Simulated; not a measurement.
Given this structure:

```cif
data_structure
_symmetry_space_group_name_H-M 'P 1'
_symmetry_Int_Tables_number 1
_cell_length_a 7.3335
_cell_length_b 6.7069
_cell_length_c 6.6168
_cell_angle_alpha 92.878
_cell_angle_beta 81.149
_cell_angle_gamma 91.441
_cell_volume 321.11
loop_
_atom_site_label
_atom_site_type_symbol
_atom_site_fract_x
_atom_site_fract_y
_atom_site_fract_z
_atom_site_occupancy
Ba1 Ba 0.00000 0.00000 0.00000 1
Mo1 Mo 0.55170 0.95231 0.96008 1
Mo2 Mo 0.36317 0.29011 0.81362 1
Mo3 Mo 0.00123 0.49749 0.92154 1
Mo4 Mo 0.91495 0.10046 0.51886 1
Mo5 Mo 0.61764 0.38592 0.12416 1
Mo6 Mo 0.27670 0.68199 0.18463 1
S1 S 0.39531 0.48698 0.47631 1
S2 S 0.10214 0.76766 0.57537 1
S3 S 0.91297 0.62902 0.32007 1
S4 S 0.17707 0.30738 0.28049 1
S5 S 0.60408 0.74909 0.35207 1
S6 S 0.76114 0.75153 0.64759 1
S7 S 0.71806 0.40720 0.71202 1
S8 S 0.44865 0.10687 0.37768 1
```

Q: Describe what this structure looks like.

A: The structure is one of BaMo6S8. No symmetry beyond translations is left (P1). The atoms show no order inside the cell. Atoms per cell: 15 (1 Ba, 6 Mo, 8 S).

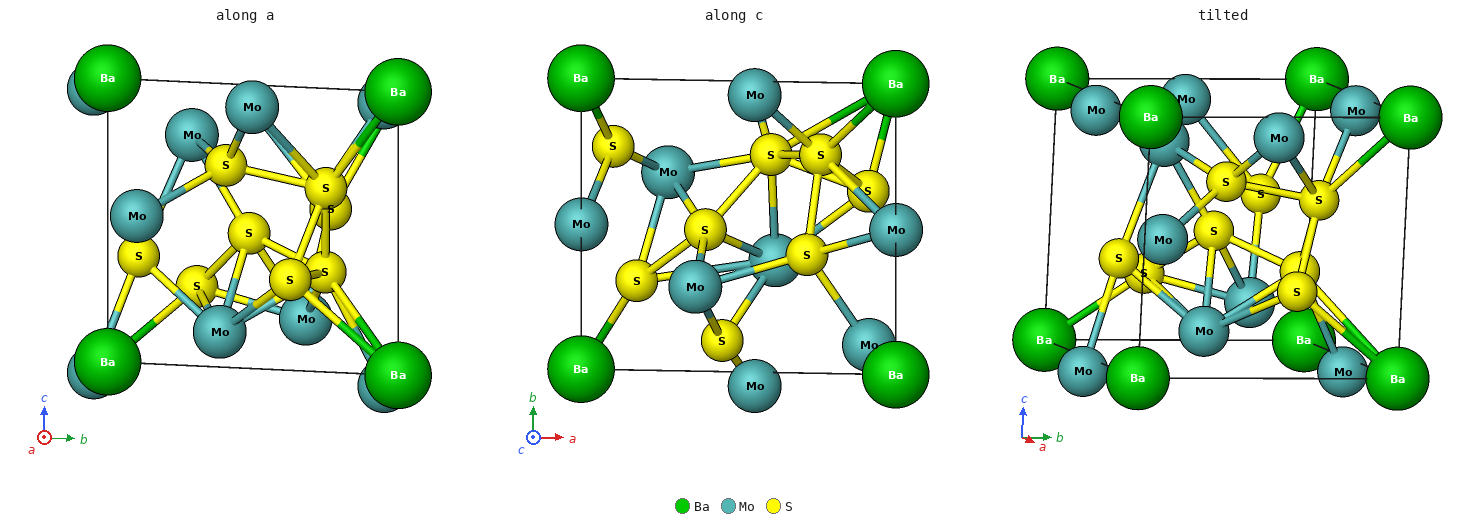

Figure: ball-and-stick view along the a axis, along the c axis and slightly off an axis. The simulation cell is outlined; an atom on or near a face, edge or corner is repeated at each equivalent position.

The model is a made-up disordered cell; its atoms and cell weren't optimised. The program was used for an electronic-structure calculation on it.

At this level of theory the cell isn't at rest (force components up to 3.9 eV/Å), so its distances can differ from those at equilibrium, the more so the softer the solid.

Timing: the run behind this (15 atoms in its input) needed 60 s of wall time on 2 threads (processor not recorded). The program was a development build.
